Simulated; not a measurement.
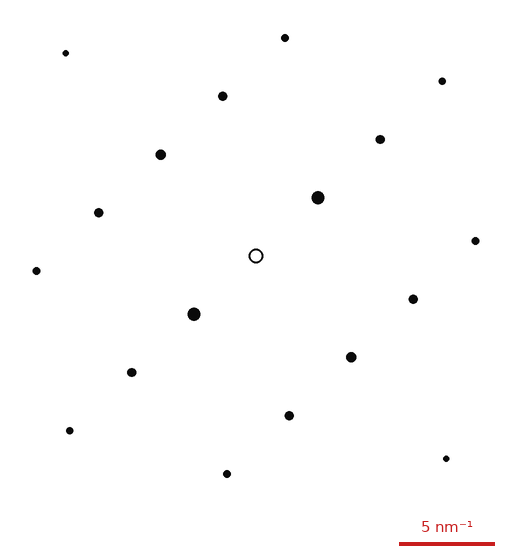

Computed electron diffraction pattern, 200 kV, single scattering only, B = 0.5 Å².

Phase: Zn, space group Fm-3m (No. 225), a = 3.858 Å. Structure: coordinates from a relaxation with the program, DFT, r2SCAN, plane waves (500 eV) with PAW, scalar-relativistic; the starting structure was generated, so it need not be a known form of this composition.

Question: Which low-index zone axis gives this pattern?

Answer: The spots form a rectangular net whose two shortest vectors correspond to d = 2.23 Å and 1.36 Å, 90.0° apart. They index as -1 1 1 and 0 -2 2, so the zone axis is [211] (or an equivalent direction of <211>).

Question: Which reflections of this zone are missing, and why?

Answer: The lattice centring (F) removes all reflections that break h + k = 2n, h + l = 2n.

Run time: the r2SCAN relaxation behind this needed 21 s of wall time on one thread of Intel Xeon Platinum 8259CL (Skylake/Cascade Lake). The host was shared, and the program was a development build.
